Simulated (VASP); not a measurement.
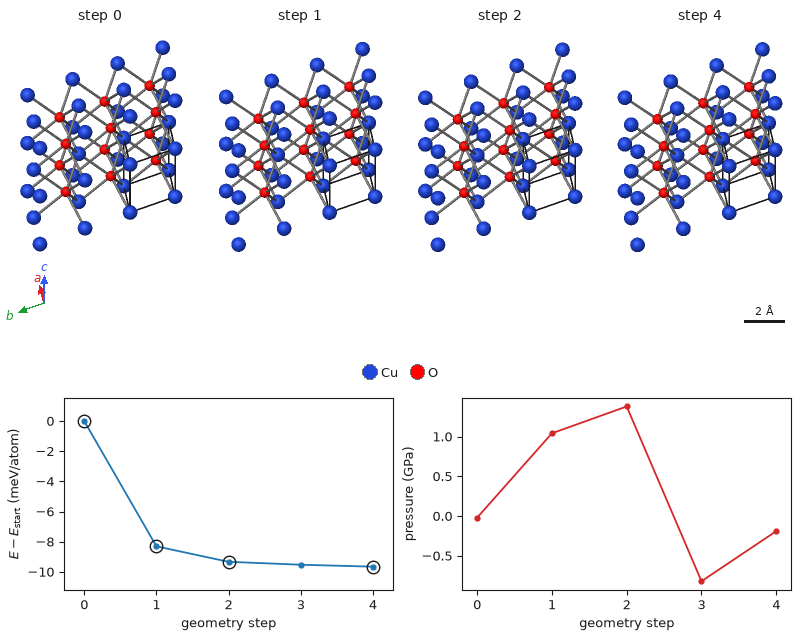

Frames of a relaxation of a crystal of CuO (a generated structure, set up in P-6m2), marked on the history of the run. Style: ball-and-stick. Shown: the cell of the calculation, repeated 2 × 3 × 2 with one cell outlined, from a free direction.

The run lets cell and atoms move.

Computed with Kohn-Sham DFT of a periodic cell, PBE, VASP PAW PBE potentials, hard in VASP 6.6.1.

Input file:
```
PREC = Accurate ; ENCUT = 980
EDIFF = 1E-6 ; ISMEAR = -1
SIGMA = 0.05 ; LREAL = False
LASPH = True ; NELM = 60
ALGO = Fast ; ISIF = 3
LWAVE = False ; LCHARG = False
GGA = PE ; IBRION = 2
NSW = 60 ; EDIFFG = -0.02
```

Command:
```bash
cat potpaw_PBE.64/Cu/POTCAR potpaw_PBE.64/O_h/POTCAR > POTCAR
mpirun -np 1 vasp_std > vasp.out
```

**Describe the path.**

No atom moves by more than 0.005 Å relative to the cell. The volume changes by +0.7 %, with a = b 2.836 → 2.887 Å (+1.8 %), c 2.768 → 2.690 Å (−2.8 %). Among the angles between lasting bonds that change: O–Cu–O 80.4° → 77.8°, Cu–O–Cu 80.4° → 77.8°. The space group stays P-6m2 (No. 187). The energy falls by 9.7 meV per atom in 4 geometry steps. All forces vanish by symmetry, so only the cell relaxes. Pressure: −0.02 GPa at the start and −0.19 GPa at the end. From step 0 to 1: energy −8.3 meV per atom. From step 1 to 2: energy −1.0 meV per atom. From step 2 to 4: volume +0.8 %, energy −0.3 meV per atom.

Limits of the set-up: an element that often carries a moment was run without spin polarisation.

Time and hardware: the PBE cell relaxation behind this (2 atoms in its input) took 82 s of wall time on one MPI rank of Intel Xeon 6975P-C (Granite Rapids). The host was shared with other jobs.
